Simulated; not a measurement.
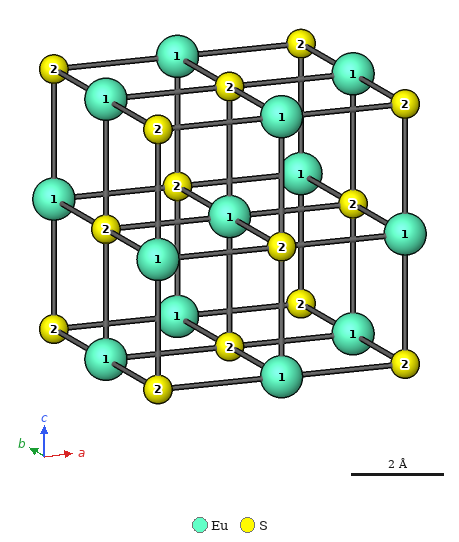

Figure 1. The structure (ball-and-stick view of the cell 4 times as large as that of the calculation, set on its symmetry axes, seen slightly off an axis; atoms are numbered from 1 in the order of the input).

Run report: EuS, single-point calculation

System: EuS (2 atoms in the cell).
Method: DFT, r2SCAN, plane waves, norm-conserving potentials.

The structure was built on a prototype by a generator; it need not be a known phase.

Input file
```yaml
crystal:
  lattice:
    - [0.0, 2.936676352, 2.936676352]
    - [2.936676352, 0.0, 2.936676352]
    - [2.936676352, 2.936676352, 0.0]
  atoms:
    - { symbol: Eu, position: [0.5, 0.5, 0.5], spin: 7.0 }
    - { symbol: S, position: [0.0, 0.0, 0.0] }
basis:
  ecutwfc: 500
  ecutrho_ratio: 4
kpoints:
  mp_grid: { grid: [10, 10, 10] }
hamiltonian:
  xc: r2scan
  pseudopotentials: { kind: nc }
scf:
  occupations: { method: gaussian, width: 0.05 }
  initial_density: { chi_scale: 0.3 }
output:
  forces: true
  stress: true
magnetization:
  spin_polarized: true
```

Hardware: 2 threads of Arm Neoverse V2, 24 GiB of memory available, shared host.

Launch command:
```bash
dft run input.yaml --threads 2 --pin off --max-ram 2662MiB --backend cpu --events-out ev --progress --plain --runs-dir out
```

What the program printed
```
Error: no pseudopotential record for Eu at [file] Nothing was run.
  By this build's list the table `kind: nc`, `accuracy: standard` of `hamiltonian.pseudopotentials` has no Eu in this build's library.
Fix: take Eu from another table that serves this run, or name a record of your own for Eu alone.
  `kind`, and `accuracy` or `source` (`level` with this project's own files alone, `core` of norm-conserving files with no table named), under `hamiltonian.pseudopotentials` apply to every element of the deck. For PBE this build's library has files of Eu, which may not all serve this run, under
    kind: nc       accuracy: lanthanide_3plus (`lanthanide_3plus` for 3+ ions alone)
    kind: paw      source: dft or jth, or accuracy: standard or stringent (the limits of `source: dft`: that key's Limitations)
  To change Eu alone, name a record of the deck's `kind` under `hamiltonian.pseudopotentials.paw`, as `Eu: <path>` (`python -m dft.pseudopotential add <file.upf> <file.paw>` makes one from a UPF file).
  `python` is the interpreter of the environment that holds the engine's wheel, or a checkout's `.venv/bin/python`.
```

What the run reported

| quantity | value |
| --- | --- |
| outcome | refused by the program |
| space group (tolerance 0.01 Å) | Fm-3m (225) |

What went wrong

Settings chosen away from the usual ones: hamiltonian.pseudopotentials = {"kind": "nc"}, scf.initial_density.chi_scale = 0.3, magnetization = {"spin_polarized": true}. The program refused the input: “no pseudopotential record for Eu at [file] Nothing was run. By this build's list the table `kind: nc`, `accuracy: standard` of `hamiltonian.pseudopotentials` has no Eu in this build's library. Fix: take Eu from another table that serves this run, or name a record of your own for Eu alone …”

Time and hardware: the run behind this (2 atoms in its input) lasted 0.03 s of wall time on 2 threads of Arm Neoverse V2. The machine was shared with other jobs. The program was a development build.
